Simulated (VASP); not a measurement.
```
Ho
1.0
     3.96607    0.00000    0.00000
     0.00000    3.96607    0.00000
     0.00000    0.00000    3.96607
Ho
2
Direct
  0.00000 0.00000 0.00000
  0.50000 0.50000 0.50000
```

Space group Im-3m; a generated structure, not necessarily the stable one; computed pressure about 3 GPa in this cell; spin-polarised.

The calculation used Kohn-Sham DFT of a periodic cell, PBE, VASP PAW PBE potentials, recommended (VASP 6.6.1).

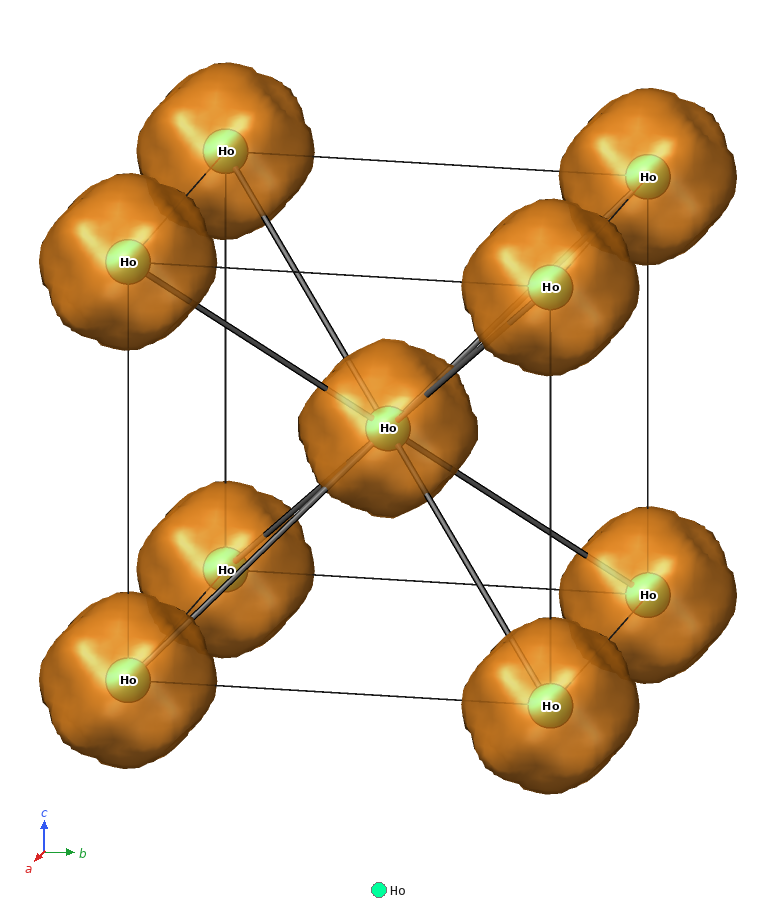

Ho. Isosurfaces of the magnetisation density (up minus down) at +0.3 (orange) and −0.3 e/Å³ (purple), seen slightly off an axis. Sticks mark near contacts.

Which atoms carry the moments, and with what signs?

Answer. The largest spin moments sit on Ho: +3.6 μB (×2) in one cell of 2 atoms: parallel main moments, as the calculation's own cell holds one site of this kind. The cell of the calculation (1 atoms) carries 3.7 μB of net spin moment. Only one sign reaches the isovalue.

Time and hardware: the PBE single point behind this needed 94 s on one MPI rank of Intel Xeon Platinum 8488C (Sapphire Rapids). Launch command: `mpirun -np 1 vasp_std > vasp.out`. The host was shared with other jobs, which can slow a run.
